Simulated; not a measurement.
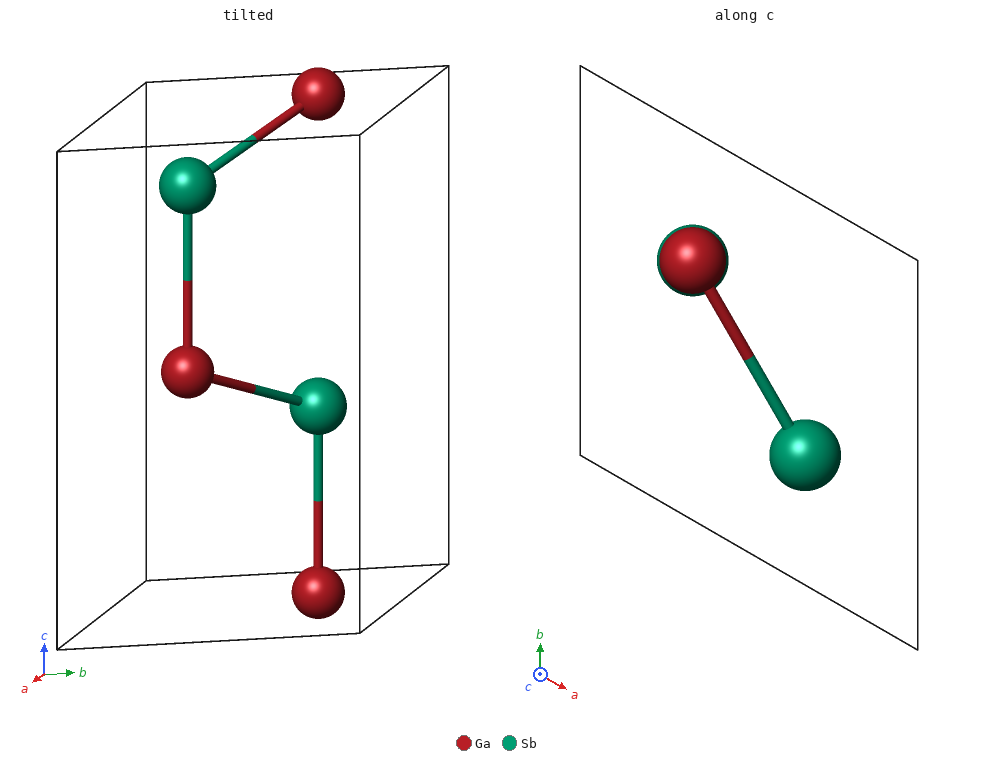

Drawn in the ball-and-stick manner and seen slightly off an axis and along the c axis. The edges of the conventional unit cell are marked.

GaSb, wurtzite, space group P6_3mc (No. 186), a = 4.151 Å, b = 4.151 Å, c = 6.835 Å, α = 90.00°, β = 90.00°, γ = 120.00°. The model was built from a structure type filled with these elements by a generator (whether the compound takes this form wasn't checked). The cell was then strained or its atoms displaced on purpose. A calculation with the program used it as input.

This one geometry was computed with an electronic-structure code (DFT, plane waves, PAW) at four levels of theory: r2SCAN, PBE, r2SCAN with spin-orbit coupling and HSE06. It was relaxed with r2SCAN and then strained.

**Which level gives the highest pressure at this volume, and what does that say about its equilibrium volume?**

Highest: PBE (10.6 GPa), which points to the largest equilibrium volume. Lowest, with the smallest volume: r2SCAN (8.7 GPa), r2SCAN with spin-orbit coupling (8.6 GPa) and HSE06 (9.0 GPa). Levels within 0.5 GPa of each other can't be told apart.

**How does the band gap change with the level of theory?**

PBE: a gap of 0.31 eV, direct; r2SCAN with spin-orbit coupling: a gap of 0.39 eV, direct; r2SCAN: a gap of 0.63 eV, direct; HSE06: a gap of 0.95 eV, direct.

**Collect the results in a table.**

| level | cutoff (eV) | k-mesh of the run's cell | gap (eV) | pressure (GPa) |
| --- | --- | --- | --- | --- |
| r2SCAN | 500 | 12×12×4 | 0.63 | 8.7 |
| PBE | 420 | 12×12×4 | 0.31 | 10.6 |
| r2SCAN with spin-orbit coupling | 500 | 12×12×4 | 0.39 | 8.6 |
| HSE06 | 420 | 6×6×4 | 0.95 | 9.0 |

Gaps are taken on the k-mesh, the band path or extra points of each run.

Run times: 4 timed runs behind this (inputs of 4 atoms) took 7.1 to 57 s of wall time each, on 2 threads of AMD EPYC 7R13 (Zen 3), plus one NVIDIA H100 GPU for 2 of the runs. Among them: PBE single point, 7.1 s on 2 threads; r2SCAN single point, 16 s on 2 threads; HSE06 single point, 57 s on one NVIDIA H100 GPU, with 2 threads. The times give a sense of scale, and aren't a controlled comparison. The hosts were shared, and the program was a development build.
